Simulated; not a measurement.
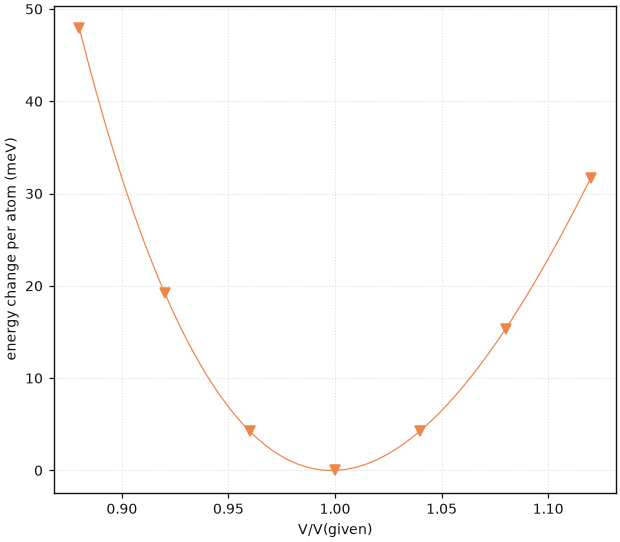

Plotted: energy change per atom against V/V(given).

Computed with an electronic-structure code: plane-wave DFT, scalar-relativistic PAW made under PBE with cores redone for the functional, no dispersion; the given relaxed cell is scaled uniformly, energy at zero smearing counts from the unscaled cell, pressure at the given Fermi-Dirac smearing is positive in compression. Level: BLYP, no spin polarisation.

For which of these solids was it computed?
A. Al, Im-3m (No. 229), 18.2 Å³/atom
B. Fe, Fd-3m (No. 227), 15.1 Å³/atom
C. Mn, P6_3/mmc (No. 194), 11.1 Å³/atom

Answer. A, Al: energy change per atom from 0.00 meV to 47.97 meV, V0 18.16 Å³/atom, B0 47.1 GPa. The others give: Fe, energy change per atom from 0 meV to 114 meV, V0 15.07 Å³/atom, B0 139 GPa; Mn, energy change per atom from 0 meV to 154 meV, V0 11.09 Å³/atom, B0 254 GPa.

For Fe, limits of the calculation: held non-magnetic: a magnetic state may lie lower.

For Mn, limits of the calculation: held non-magnetic: a magnetic state may lie lower.

Cost: 21 timed runs behind this (BLYP equation of state) took 0.7 to 3.2 s of wall time each (median 1.9 s), on 2 threads of various Arm Neoverse and Intel Xeon processors. The hosts were shared with other jobs. The program was a development build.
